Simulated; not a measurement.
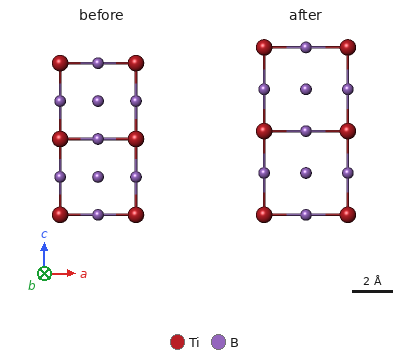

The structure of crystalline TiB₄ (a generated structure, set up in Pm-3m) (coarse preliminary run) before (left) and after (right) a relaxation, at one scale.

A ball-and-stick model of the cell of the calculation, repeated 1 × 1 × 2 with one cell outlined, seen along the b axis.

Method: DFT PBE, scalar-relativistic, plane waves, PAW. Settings: plane-wave cutoff 420 eV; k-point mesh 4 × 4 × 4; occupations gaussian; smearing width 0.1 eV; no spin polarisation; cell and atoms relaxed; force threshold 0.04 eV/Å; at most 70 steps.

Question: Describe what moved and what it gained.

Answer: The atoms keep their places relative to the cell (all moves are under 0.005 Å). The volume changes by +34.5 %, with a = b = c 3.814 → 4.210 Å (+10.4 %). Some distances before and after: B–Ti 1.907 → 2.105 Å. The space group stays Pm-3m (No. 221). After 4 accepted moves (6 points after the start) the energy has fallen by 211 meV per atom. All forces vanish by symmetry, so only the cell relaxes. Pressure: 22.22 GPa at the start and −0.06 GPa at the end. At 2 points the geometry stayed and the basis and grid were re-selected for the new cell (energy shift of 8.5 meV per atom at most each time). The run took 7.3 s on 1 thread of Arm Neoverse V1 (shared host), peak memory 0.31 GiB.

Limits of the set-up: the k-point mesh may be coarse for a cell with partly filled bands.
